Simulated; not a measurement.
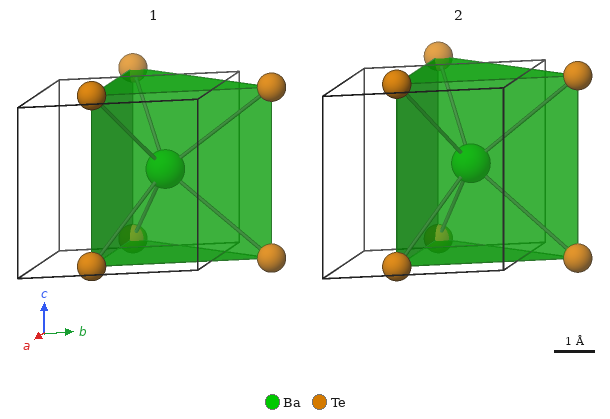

Two geometries of solid BaTe (a generated structure, set up in P-6m2), drawn at one scale. One is the start of a relaxation, the other its converged end. The picture is a polyhedral view of the cell of the calculation, seen slightly off an axis.

Theory: DFT PBE, scalar-relativistic, plane waves, PAW. (plane-wave cutoff 420 eV; k-point mesh 6 × 6 × 6; occupations gaussian; smearing width 0.02 eV; no spin polarisation; cell and atoms relaxed; force threshold 0.01 eV/Å; at most 80 steps)

**Which geometry has the lower energy?**

Structure 1 is the relaxed one. No atom moves by more than 0.005 Å relative to the cell. The volume changes by −7.4 %, with a = b 4.836 → 4.809 Å (−0.6 %), c 4.708 → 4.411 Å (−6.3 %). Some distances before and after: Ba–Te 3.652 → 3.546 Å. Among the angles between lasting bonds that change: Ba–Te–Ba 80.3° → 76.9°, Te–Ba–Te 80.3° → 76.9°, Te–Ba–Te 82.9° → 85.4°. The space group stays P-6m2 (No. 187). Over 3 accepted moves (4 points after the start) the energy falls by 44.3 meV per atom. All forces vanish by symmetry, so only the cell relaxes. Pressure: −2.06 GPa at the start and −0.01 GPa at the end. The SCF was repeated once at an unchanged geometry on a basis and grid sized afresh for the cell, which shifted the energy by 0.2 meV per atom at most.

Timing: the PBE cell relaxation behind this (2 atoms in its input) took 24 s of wall time on one thread of Intel Xeon Platinum 8488C (Sapphire Rapids), with a peak memory of 0.49 GiB. The command was `dft run input.yaml --threads 1 --pin off --max-ram 2560MiB --backend cpu --events-out ev --progress --plain --runs-dir out`. The host was shared, so the time is rough. The program was a development build.
